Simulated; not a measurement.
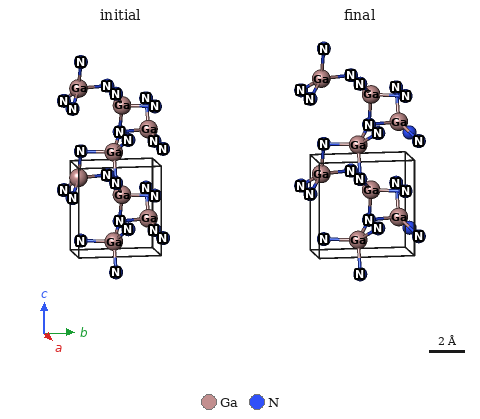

The structure of solid GaN (a generated structure, set up in P2_12_12_1) (coarse preliminary run) before (left) and after (right) a relaxation, at one scale.

The picture is a ball-and-stick view of the cell of the calculation, repeated 1 × 1 × 2 with one cell outlined, seen slightly off an axis.

Level of theory: DFT PBE, scalar-relativistic, plane waves, PAW. Settings: plane-wave cutoff 420 eV; k-point mesh 6 × 4 × 4; occupations gaussian; smearing width 0.1 eV; no spin polarisation; cell and atoms relaxed; force threshold 0.04 eV/Å; at most 70 steps.

**What changed between the two?**

Over 7 accepted moves (9 points after the start) the energy falls by 4.113 eV per cell of the calculation. Largest force component: 0.74 eV/Å at the start, 0.0085 eV/Å at the end. The pressure goes from 73.57 to 0.02 GPa. At 2 points the geometry stayed and the basis and grid were re-selected for the new cell (energy shift of 0.227 eV per cell of the calculation at most each time). The largest moves relative to the cell, 0.12 Å, are those of N atoms. Largest moves by element: N 0.12 Å, Ga 0.12 Å. The drawn cell changes as follows: a 2.844 → 3.007 Å (+5.7 %), b 4.820 → 5.567 Å (+15.5 %), c 5.219 → 5.568 Å (+6.7 %); the volume changes by +30.3 %. Some distances before and after: Ga–N 1.839 → 2.025 Å, Ga–N 1.807 → 1.973 Å, Ga–N 1.924 → 2.025 Å. Bond angles that change, for instance: N–Ga–N 125.6° → 135.4°, Ga–N–Ga 125.6° → 134.8°, Ga–N–Ga 143.1° → 134.8°. The space group (tolerance 0.01 Å) goes from P2_12_12_1 (No. 19) to P4_32_12 (No. 96). Cost: 2.1 min on 1 thread of Arm Neoverse V2, on a shared host, peak memory 0.39 GiB.
